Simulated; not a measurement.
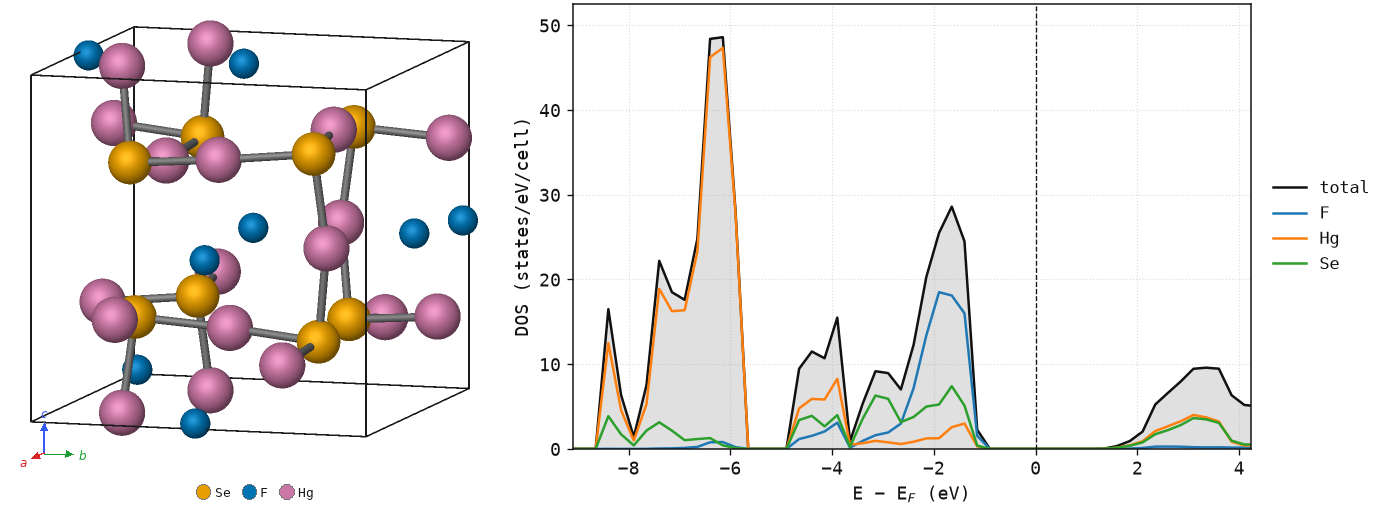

Density of states, beside the structure. Energies are counted from the Fermi level. The partial curves are projected on Löwdin-orthogonalised atomic shells; they sum to less than the total at higher energies, where shells without a projector contribute.

The material is Hg3Se2F2, space group I2_13, 14 atoms in the cell.

Method: DFT with LDA, PAW plane waves, no spin polarisation, 4×4×4 k mesh, 420 eV cutoff, Methfessel-Paxton smearing of 0.13 eV.

**Is there a gap at the Fermi level, and how wide?**

There is a gap; over the k points computed it is 2.47 eV.

**Where is the tallest peak in the window, and which states make it?**

The tallest peak in the window is at −6.2 eV; by projected weight it is Hg almost alone.

**Which states form the band edges?**

By projected weight, the top eV of the valence band is F (70 %) and Se (25 %); the bottom eV of the conduction band is Hg (50 %) and Se (45 %).

The structure was built from a prototype or by substitution, so it need not be a known phase. The atoms aren't at rest in this cell (largest force 2.5 eV/Å), so the relaxed material can differ. Spin-orbit coupling is left out, which matters for Hg.

Timing: the run behind this (14 atoms in its input) took 3.4 min on one thread (processor not recorded). Command: `dft run input.yaml --threads 1 --pin off --max-ram 2560MiB --backend cpu --events-out ev --progress --plain --runs-dir out`. The program was a development build.
